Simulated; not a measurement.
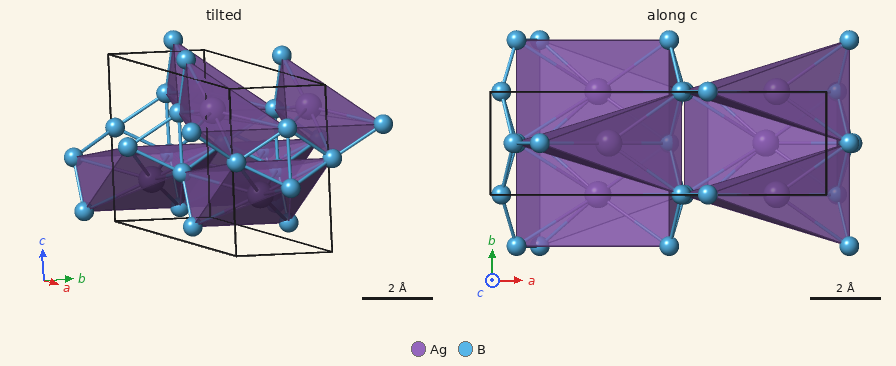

Drawn in the polyhedral manner and seen slightly off an axis and along the c axis. The box is the conventional unit cell; atoms on or close to its faces, edges and corners are drawn wherever they repeat. A few atoms beyond the faces are included. Cell: a = 9.67 Å, b = 2.95 Å, c = 4.80 Å, α = 90.00°, β = 96.46°, γ = 90.00°.

Its origin is a random cell made by a generator, so it need not be a real form of the compound. Earlier steps of the study, as a rule a relaxation of our own, may have changed the cell and positions, so they can lie some per cent off the listed ones. The program was used for an electronic-structure calculation on it.

> What structure is drawn here?

Its composition is AgB2. Space group: Cm (No. 8). Lattice: base-centred monoclinic. With Z = 4, the cell contains 4 Ag, 8 B. The bonds build a three-dimensional framework.

Computational set-up: unnamed code, DFT PBE, scalar-relativistic, plane waves, PAW, 420 eV cutoff, k-points about 0.16 Å⁻¹ apart, Gaussian smearing of 0.1 eV, no spin polarisation.

> Predict the gap.

No gap: in this calculation bands cross the Fermi level.

> Give the Bader charge of each element.

Ag +0.14 e; B -0.36 to +0.11 e.

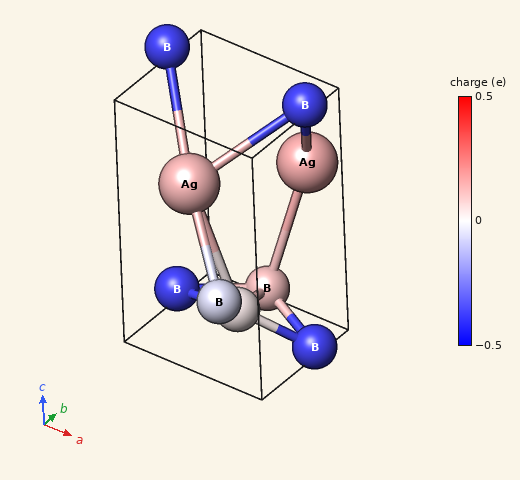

The atoms coloured by those charges. The run's cell of 6 atoms is drawn in a reduced setting, so axes and origin can differ from the first picture.

> Is the structure relaxed at this level of theory?

Yes. The largest force is 0.01 eV/Å. The pressure is 0.0 GPa, close to zero.

The PBE single point behind this (6 atoms in its input) took 2.8 min of wall time on one thread of Intel Xeon 6975P-C (Granite Rapids), with a peak memory of 1.5 GiB. The command was `dft run input.yaml --threads 1 --pin off --max-ram 2560MiB --backend cpu --events-out ev --progress --plain --runs-dir out`. The host was shared, so the time is rough. The program was a development build.
